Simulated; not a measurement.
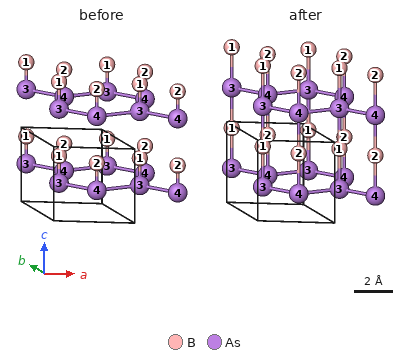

The structure of crystalline BAs (a generated structure, set up in P6mm) (coarse preliminary run) before (left) and after (right) a relaxation, at one scale.

The picture is a ball-and-stick view of the cell of the calculation, repeated 2 × 2 × 2 with one cell outlined, seen slightly off an axis.

Theory: DFT PBE, scalar-relativistic, plane waves, PAW.

Input file:
```yaml
crystal:
  lattice:
    - [4.37628138, 0.0, 0.0]
    - [-2.18814069, 3.78997085, 0.0]
    - [0.0, 0.0, 4.13308955]
  atoms:
    - { symbol: B, position: [0.33333333, 0.66666667, 0.71111296] }
    - { symbol: B, position: [0.66666667, 0.33333333, 0.71111296] }
    - { symbol: As, position: [0.33333333, 0.66666667, 0.34448706] }
    - { symbol: As, position: [0.66666667, 0.33333333, 0.34448706] }
basis:
  ecutwfc: 420
kpoints:
  mp_grid: { grid: [6, 6, 4] }
hamiltonian:
  xc: pbe
scf:
  occupations: { method: gaussian, width: 0.1 }
  lower_state_search: "off"
output:
  forces: true
  stress: true
  eigenvalues: true
relax:
  adjacent_minimum: "off"
  f_tol: 0.04
  max_steps: 70
  cell: { stress_tol: 0.4 }
```

Launched with:
```bash
dft run input.yaml --threads 1 --pin off --max-ram 2560MiB --backend cpu --events-out ev --progress --plain --runs-dir out
```

Question: What changed between the two?

Answer: The energy falls by 2074 meV per atom in 7 accepted moves (8 points after the start). Largest force component: 20 eV/Å at the start, 0.0002 eV/Å at the end. The pressure goes from 48.43 to −0.06 GPa. The SCF was repeated once at an unchanged geometry on a basis and grid sized afresh for the cell, which shifted the energy by 0.4 meV per atom at most. The largest moves relative to the cell, 0.30 Å, are those of B1, B2, As3 and As4. B1 goes along +c. By element the largest moves are B 0.30 Å, As 0.30 Å. Cell: a = b 4.376 → 4.153 Å (−5.1 %), c 4.133 → 4.499 Å (+8.8 %). Volume −2.0 %. Near-neighbour distances that change, for instance: B1–As3 1.515 → 2.249 Å, B1–As3 (another image) 2.618 → 2.249 Å, As3–As4 2.527 → 2.398 Å. The space group (tolerance 0.01 Å) goes from P6mm (No. 183) to P6/mmm (No. 191).

Limits of the set-up: the k-point mesh may be coarse for a cell with partly filled bands.

Cost: the PBE cell relaxation behind this (4 atoms in its input) took 1.9 min (wall time) on one thread of Intel Xeon at 2.5 GHz (Skylake/Cascade Lake), with a peak memory of 0.38 GiB. The host was shared, so the time is rough. The program was a development build.
